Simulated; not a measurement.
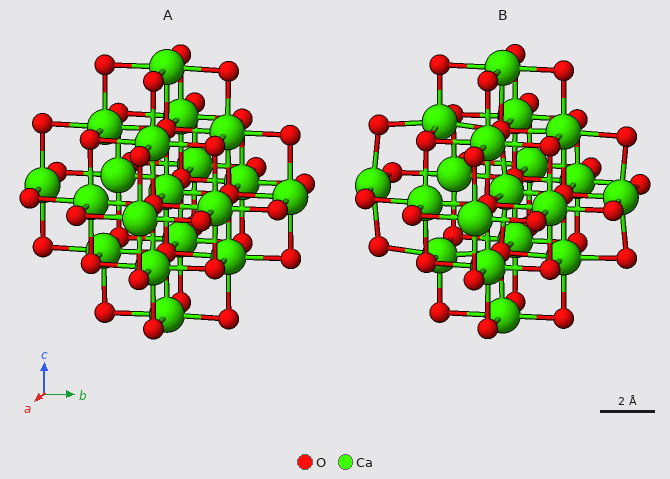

Two geometries of a defect cell of composition O₃₁Ca₃₂ (cell charge +2), drawn at one scale. One is the start of a relaxation, the other its converged end. Style: ball-and-stick. Shown: the atoms within 5.8 Å of the atom that moves most (axes of the cell of the calculation (origin shifted)), slightly off an axis.

All numbers below come from DFT, PBEsol, PAW, plane waves. Settings: plane-wave cutoff 420 eV; k-point mesh 1 × 1 × 1; mesh shifted by (0.25, 0.25, 0.25); collinear spin; atoms relaxed in a fixed cell; force threshold 0.03 eV/Å; at most 80 steps.

Q: Which of the two is the end point?

A: Structure B is the relaxed one. A Ca atom moves most: 0.20 Å along +b. By element the largest moves are Ca 0.20 Å, O 0.08 Å. The lattice vectors keep their values. Near-neighbour distances that change, for instance: Ca–Ca 3.357 → 3.631 Å, Ca–Ca 3.392 → 3.631 Å, Ca–O 2.413 → 2.200 Å, Ca–O 2.387 → 2.201 Å. Bond angles that change, for instance: Ca–O–Ca 89.2° → 101.0°, Ca–O–Ca 89.7° → 101.0°, O–Ca–O 179.5° → 169.0°. The energy falls by 2.034 eV per cell of the calculation in 3 geometry steps. Largest force component: 2.5 eV/Å at the start, 0.0047 eV/Å at the end. The program noted that the starting moments weren't kept.

Limits of the set-up: the cell is charged, on a uniform background, and energies carry no finite-size correction.

Time and hardware: the PBEsol relaxation behind this (63 atoms in its input) needed 3.7 s (wall time) on one NVIDIA GB200 GPU, with 8 threads of Arm Neoverse V2. Command: `dft run in.yaml --threads 8 --pin off --max-ram 118750MiB --runs-dir r --events-out ev --progress --plain --backend cuda --devices 0, --max-vram 170GiB`. The host was shared, so the time is rough. The program was a development build.
